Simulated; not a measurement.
**SnSe: a failed or faulty run and its cure**

System: SnSe (F-43m, 2 atoms in the cell).
Method of run 1: DFT, PBE, plane waves, PAW.

Text and figures count atoms from 1; the logs count them from 0 in places.

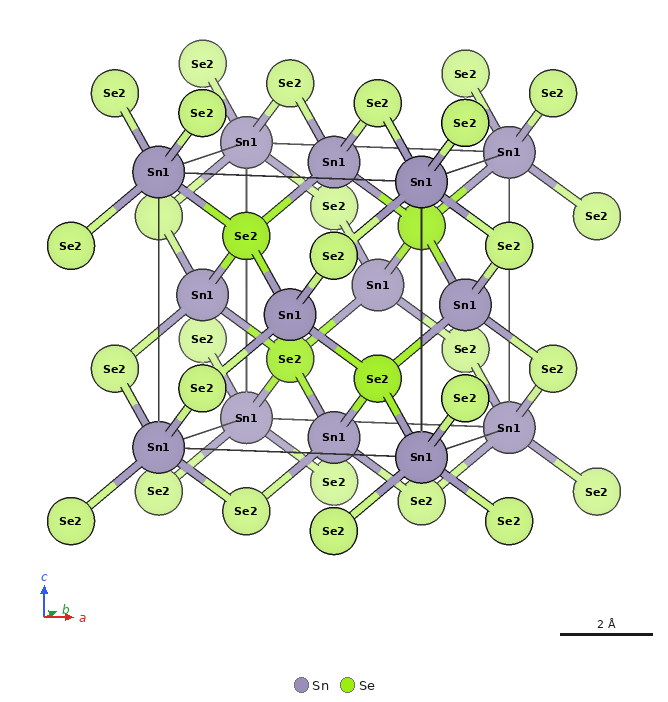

Fig. 1: The structure as given in the input (ball-and-stick view of the cell 4 times as large as that of the calculation, set on its symmetry axes, seen slightly off an axis; neighbours outside the cell are drawn fainter; atoms are numbered from 1 in the order of the input). Near neighbours in the crystal (not all of them lie inside the picture): Sn has 4 Se at 2.63 Å; Se has 4 Sn at 2.63 Å.

**Input, run 1**
```yaml
crystal:
  lattice:
    - [0.0, 3.0374692232, 3.0374692232]
    - [3.0374692232, 0.0, 3.0374692232]
    - [3.0374692232, 3.0374692232, 0.0]
  atoms:
    - { symbol: Xx, position: [0.0, 0.0, 0.0] }
    - { symbol: Se, position: [0.25, 0.25, 0.25] }
kpoints:
  mp_grid: { grid: [11, 11, 11] }
scf:
  occupations: { method: fermi_dirac, width: 0.05 }
  max_iter: 50
hamiltonian:
  xc: pbe
  pseudopotentials: { kind: paw }
output:
  forces: true
  stress: true
  eigenvalues: true
  populations: true
```

Launched with:
```bash
dft run input.yaml --threads 1 --pin off --max-ram 2048MiB --backend cpu --events-out ev --progress --plain --runs-dir out
```

Hardware: 1 thread of Arm Neoverse V2, 24 GiB of memory available, shared host.

**Output (run 1)**
```
Error: YAML parse error: error: line 7 column 17: `Xx` is not an element symbol (H … Og, case-exact)
 --> <input>:7:17
  |
5 |     - [3.0374692232, 3.0374692232, 0.0]
6 |   atoms:
7 |     - { symbol: Xx, position: [0.0, 0.0, 0.0] }
  |                 ^ `Xx` is not an element symbol (H … Og, case-exact)
8 |     - { symbol: Se, position: [0.25, 0.25, 0.25] }
9 | kpoints:
  |
```

### What should be changed in this input?

The input was spoiled on purpose: an unknown element (`crystal.atoms[0].symbol`). The program refused the input: “YAML parse error: error: line 7 column 17: `Xx` is not an element symbol (H … Og, case-exact) --> <input>:7:17 | 5 | - [3.0374692232, 3.0374692232, 0.0] 6 | atoms: 7 | - { symbol: Xx, position: [0.0, 0.0, 0.0] } | ^ `Xx` is not an element symbol (H … Og, case-exact) 8 | - { symbol: Se, position: [0.25, 0.25, 0.25] } 9 …”

A run of the same system that converges differs from this input as follows (lines with − go, lines with + come):
```diff
-    - { symbol: Xx, position: [0.0, 0.0, 0.0] }
+    - { symbol: Sn, position: [0.0, 0.0, 0.0] }
-  max_iter: 50
```

**Output, shortened to warnings, some set-up lines, iterations and results (run 2)**
```
Basis set: ecut = 420 eV, 1067 PW (Γ), exchange–correlation on 60×60×60 points (8 copies of the dense FFT grid, shifted against one another)
Symmetry: 24 space group operations
k-points: 56 of 1331 (time reversal used)
Initial density: superposition of atomic densities (neutral atoms: chi_scale 0, normalization atom), corrected by the library's trained network
[...]
SCF iter   1: F=—  HF=-11492.784066 eV  |F-HF|=—  |Δ(HF+E_count)|=         —  Δρ=1.98e-3  dr2=4.15e-3  ethr=1.77e-3  ⟨swp⟩=6.1  Hψ=5446  notcnv=0
SCF iter   2: F=—  HF=-11492.782856 eV  |F-HF|=—  |Δ(HF+E_count)|=   1.21e-3  Δρ=1.23e-3  dr2=1.51e-3  ethr=1.38e-5  ⟨swp⟩=2.4  Hψ=2031  notcnv=0
SCF iter   3: F=—  HF=-11492.782729 eV  |F-HF|=—  |Δ(HF+E_count)|=   1.27e-4  Δρ=4.72e-4  dr2=1.36e-4  ethr=5.02e-6  ⟨swp⟩=3.0  Hψ=1635  notcnv=0
SCF iter   4: F=—  HF=-11492.782688 eV  |F-HF|=—  |Δ(HF+E_count)|=   4.14e-5  Δρ=2.35e-4  dr2=4.23e-5  ethr=4.52e-7  ⟨swp⟩=2.0  Hψ=1845  notcnv=0
SCF iter   5: F=—  HF=-11492.782702 eV  |F-HF|=—  |Δ(HF+E_count)|=   1.43e-5  Δρ=9.61e-5  dr2=9.31e-6  ethr=1.41e-7  ⟨swp⟩=2.9  Hψ=1815  notcnv=0
SCF iter   6: F=—  HF=-11492.782708 eV  |F-HF|=—  |Δ(HF+E_count)|=   6.40e-6  Δρ=5.57e-5  dr2=2.02e-6  ethr=3.10e-8  ⟨swp⟩=2.0  Hψ=1911  notcnv=0
SCF iter   7: F=—  HF=-11492.782709 eV  |F-HF|=—  |Δ(HF+E_count)|=   4.41e-7  Δρ=1.71e-5  dr2=1.82e-7  ethr=6.73e-9  ⟨swp⟩=2.0  Hψ=1912  notcnv=0
SCF iter   8: F=-11492.782709 eV  HF=-11492.782709 eV  |F-HF|=6.62e-9  |Δ(HF+E_count)|=   1.44e-7  Δρ=2.92e-6  dr2=6.03e-9  ethr=3.33e-10  ⟨swp⟩=6.0  Hψ=4698  notcnv=0
SCF 1 converged in 8 iterations: F = -11492.782709 eV  dr2 = 6.03e-9
SCF converged after 8 iterations
Free energy (F): -11492.782709 eV
Harris-Foulkes:  -11492.782709 eV  (|F-HF|=6.62e-9)
Internal energy: -11492.777974 eV  (E = F + TS)
E sigma→0 (E₀):  -11492.780342 eV
Entropy (-TS):   -0.004734 eV (-2.367 meV/atom)
Fermi energy:    9.289667 eV
--- Per-component energies (eV) ---
  E_band       = -491.807569
  E_kinetic    = 309.584687
  E_local      = -3671.759019  (includes V_loc(G=0)·N_el)
  E_nonlocal   = -628.211414
  E_hartree    = 1913.609519
  E_xc         = -489.840792
  E_vxc        = -197.830028  (∫ρ·V_xc dr)
  E_paw        = -6044.276219  (= ΣΔE_a)
  E_vpaw       = -130.812303  (= ΣTr[D̂ρ^β])
  E_aug_tail   = -0.000596  (compensation charges beyond the density's cutoff)
  E_ewald      = -2881.884141
  E_smearing   = -0.004734  (= −TS)
  E_closure    = 0.000000  (closes the sum)
  Σ components = -11492.782709   (vs F -11492.782709, Δ=0.00e0)
--- Forces (eV/Å), atoms counted from 1 ---
  atom   1  Sn    -0.00000000     0.00000000     0.00000000
  atom   2  Se     0.00000000    -0.00000000    -0.00000000
  max |Σ_I F_I| component: 4.44e-16 eV/Å
--- Stress (GPa, compression-positive) ---
       17.141033       0.000000      -0.000000
        0.000000      17.141033       0.000000
       -0.000000       0.000000      17.141033
  P = ⅓ Tr σ = 17.1410 GPa (171.410 kbar)
--- Löwdin populations: 2 sites ---
  site symbol       q [e]
     0     Sn     13.7076
     1     Se     16.1764
  spilling = 0.003865 (of n_electrons = 30.000000)
```

**The two runs side by side**

| quantity | run 1 | run 2 |
| --- | --- | --- |
| outcome | refused | converged |
| free energy per atom (eV) | – | −5746.3914 |
| pressure (GPa) | – | 17.14 |
| volume per atom (Å³) | – | 28.02 |
| largest force (eV/Å) | – | 0.000 |
| SCF iterations | – | 8 |
| irreducible k-points | – | 56 |
| plane waves at Γ | – | 1067 |

Notes on run 2: The cell is under a pressure of 17.1 GPa at this level, so it is not at its equilibrium volume.
